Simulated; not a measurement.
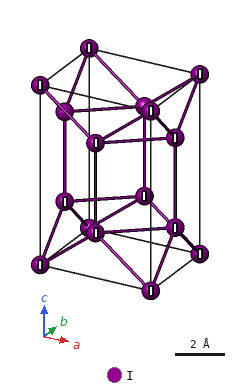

This is the input geometry for a relaxation of a crystal of I (built on the K_65 type). Style: ball-and-stick. Shown: the cell of the calculation, slightly off an axis.

Case: K type (Cmmm, No. 65).

These are results of DFT PBE, scalar-relativistic, plane waves, PAW, not measurements.

Input file:
```yaml
crystal:
  lattice:
    - [3.3787246879, -5.0429816741, 0.0]
    - [3.3787246879, 5.0429816741, 0.0]
    - [0.0, 0.0, 7.6384192012]
  atoms:
    - { symbol: I, position: [0.5, 0.0, 0.25] }
    - { symbol: I, position: [0.0, 0.5, 0.75] }
    - { symbol: I, position: [0.0, 0.5, 0.25] }
    - { symbol: I, position: [0.5, 0.0, 0.75] }
    - { symbol: I, position: [0.0, 0.0, 0.0] }
basis:
  ecutwfc: 420
kpoints:
  mp_grid: { grid: [8, 8, 6] }
hamiltonian:
  xc: pbe
scf:
  occupations: { method: gaussian, width: 0.1 }
output:
  forces: true
  stress: true
  eigenvalues: true
relax:
  adjacent_minimum: "off"
  f_tol: 0.01
  max_steps: 80
  cell: { stress_tol: 0.05 }
```

> Where does the relaxation end?

The energy falls by 147 meV per atom in 12 accepted moves (15 points after the start). The largest force component goes from 0.11 to under 0.0001 eV/Å. Pressure: −1.09 GPa at the start and 0.00 GPa at the end. The line search rejected the trial step at point 10 of the run, counted from 0. At 2 points the geometry stayed and the basis and grid were re-selected for the new cell (energy shift of 0.7 meV per atom at most each time). The largest moves relative to the cell, 0.50 Å, are those of I1, I2, I3 and I4. I2 goes along −c. The drawn cell changes as follows: a = b 6.070 → 5.392 Å (−11.2 %), c 7.638 → 8.815 Å (+15.4 %), γ 112.4° → 111.2°; the volume changes by −8.2 %. Some distances before and after: I1–I4 3.819 → 5.401 Å, I1–I4 (another image) 3.819 → 3.414 Å, I1–I3 3.379 → 3.047 Å, I1–I5 3.586 → 3.816 Å. The space group stays Cmmm (No. 65).

History of the run:

```csv
step,"E − E(0), meV/atom","largest force component, eV/Å","pressure, GPa","volume, Å³/atom",note
0,0.00,0.1066,-1.09,52.060,
1,-60.68,0.1507,-0.39,50.201,
2,-107.03,0.1412,0.50,49.489,
3,-117.81,0.0518,0.11,51.556,
4,-121.99,0.0513,0.06,52.122,
5,-130.84,0.0788,0.05,52.378,
6,-137.42,0.0102,-0.33,52.217,
7,-143.11,0.0042,-0.10,49.902,
8,-145.71,0.0023,-0.16,47.635,
9,-146.26,0.0061,0.00,47.709,
10,-146.16,0.0172,-0.01,47.715,rejected
11,-146.28,0.0002,0.00,47.688,
12,-146.99,0.0003,0.05,47.688,"same geometry, new basis"
13,-147.18,0.0002,0.01,47.722,
14,-147.18,0.0000,0.00,47.793,
15,-147.19,0.0000,0.00,47.793,"same geometry, new basis"
```

Final geometry:

```
I
1.0
     3.04676   -4.44879    0.00000
     3.04676    4.44879    0.00000
     0.00000    0.00000    8.81507
I
5
Direct
  0.50000 0.00000 0.30633
  0.00000 0.50000 0.69367
  0.00000 0.50000 0.30633
  0.50000 0.00000 0.69367
  0.00000 0.00000 0.00000
```

After the run, drawn alike:

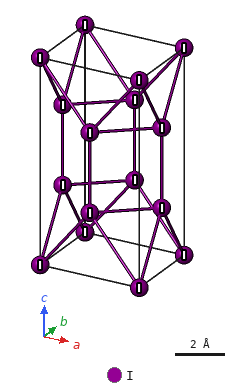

Limits of the set-up: an odd number of electrons was run without spin polarisation, which fails if the electron would localise.

The PBE cell relaxation behind this (5 atoms in its input) needed 7 min of wall time on one thread (processor not recorded). The program was a development build.
